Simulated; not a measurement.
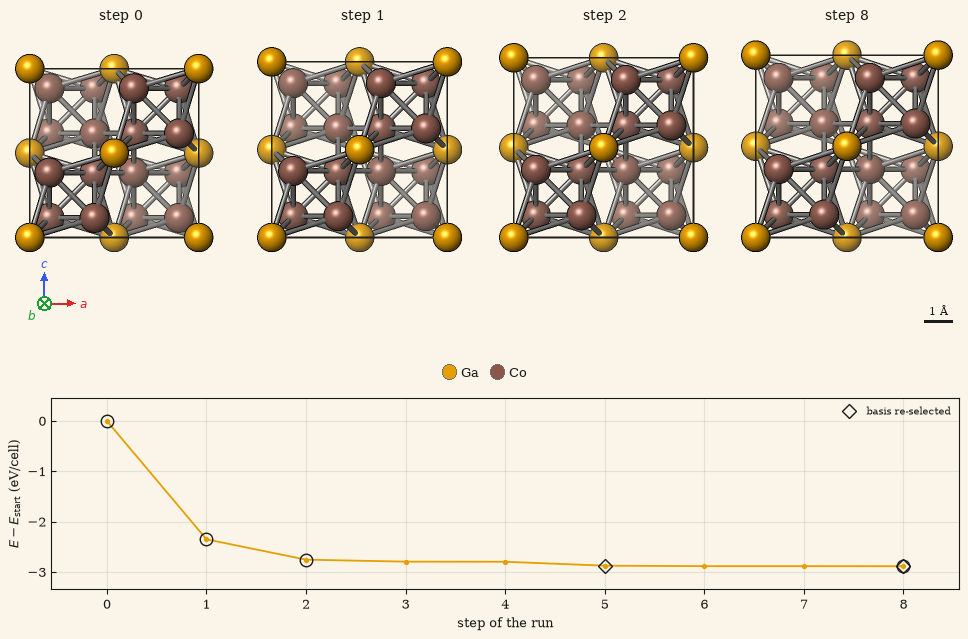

Frames of a relaxation of a crystal of GaCo4 (a generated structure, set up in F-43m) (coarse preliminary run), marked on the history of the run. The picture is a ball-and-stick view of the conventional cell (4 times the calculation's cell), seen along the b axis. Lengths and directions refer to the drawn axes.

Level of theory: DFT PBE, scalar-relativistic, plane waves, PAW.

Input file:
```yaml
crystal:
  lattice:
    - [0.0, 3.07377193, 3.07377193]
    - [3.07377193, 0.0, 3.07377193]
    - [3.07377193, 3.07377193, 0.0]
  atoms:
    - { symbol: Ga, position: [0.0, 0.0, 0.0] }
    - { symbol: Co, position: [0.6162708, 0.6162708, 0.6162708], spin: 3.0 }
    - { symbol: Co, position: [0.6162708, 0.6162708, 0.15118761], spin: 3.0 }
    - { symbol: Co, position: [0.6162708, 0.15118761, 0.6162708], spin: 3.0 }
    - { symbol: Co, position: [0.15118761, 0.6162708, 0.6162708], spin: 3.0 }
basis:
  ecutwfc: 420
kpoints:
  mp_grid: { grid: [6, 6, 6] }
hamiltonian:
  xc: pbe
scf:
  occupations: { method: gaussian, width: 0.1 }
  lower_state_search: "off"
output:
  forces: true
  stress: true
  eigenvalues: true
  populations: true
magnetization:
  spin_polarized: true
relax:
  adjacent_minimum: "off"
  f_tol: 0.04
  max_steps: 70
  cell: { stress_tol: 0.4 }
```

Command:
```bash
dft run input.yaml --threads 1 --pin off --max-ram 2560MiB --backend cpu --events-out ev --progress --plain --runs-dir out
```

Q: What happens along the run?

A: The largest moves relative to the cell, 0.099 Å, are those of Co2, Co3, Co4 and Co5. Co5 goes along [1 1 −1]. Ga stays in place. The drawn cell changes as follows: a = b = c 6.148 → 6.640 Å (+8.0 %); the volume changes by +26.0 %. Some distances before and after: Co2–Co3 2.022 → 2.346 Å, Ga1–Co2 2.566 → 2.753 Å, Co2–Co3 (another image) 2.325 → 2.349 Å. The space group stays F-43m (No. 216). The energy falls by 2.883 eV per cell of the calculation in 6 accepted moves (8 points after the start). The largest force component goes from 4.3 to under 0.0001 eV/Å. Pressure: 49.01 GPa at the start and −0.04 GPa at the end. At 2 points the geometry stayed and the basis and grid were re-selected for the new cell (energy shift of 78.0 meV per cell of the calculation at most each time). The run may lie on a higher electronic state than the lowest, so the end point isn't shown to be the ground-state structure. Energy changes below include the shifts from bases selected anew. From step 0 to 1: Co atoms move most (0.06 Å), volume +12.5 %, energy −2.349 eV per cell of the calculation. From step 1 to 2: Co atoms move most (0.02 Å), volume +7.1 %, energy −0.403 eV per cell of the calculation. From step 2 to 8: Co atoms move most (0.02 Å), volume +4.5 %, energy −0.130 eV per cell of the calculation.

```csv
step,"E − E(0), meV/atom","largest force component, eV/Å","pressure, GPa","volume, Å³/atom",note
0,0.00,4.2937,49.01,11.616,
1,-469.81,1.2313,16.66,13.074,
2,-550.51,0.4122,3.75,14.003,
3,-558.41,0.1173,0.45,14.303,
4,-558.84,0.0024,-0.04,14.348,
5,-574.44,0.0031,2.45,14.348,"same geometry, new basis"
6,-576.35,0.0043,0.44,14.583,
7,-576.36,0.0000,-0.02,14.638,
8,-576.60,0.0000,-0.04,14.638,"same geometry, new basis"
```

The PBE cell relaxation behind this (5 atoms in its input) needed 2.5 min (wall time) on one thread of Arm Neoverse V2, with a peak memory of 0.57 GiB. The host was shared, so the time is rough. The program was a development build.
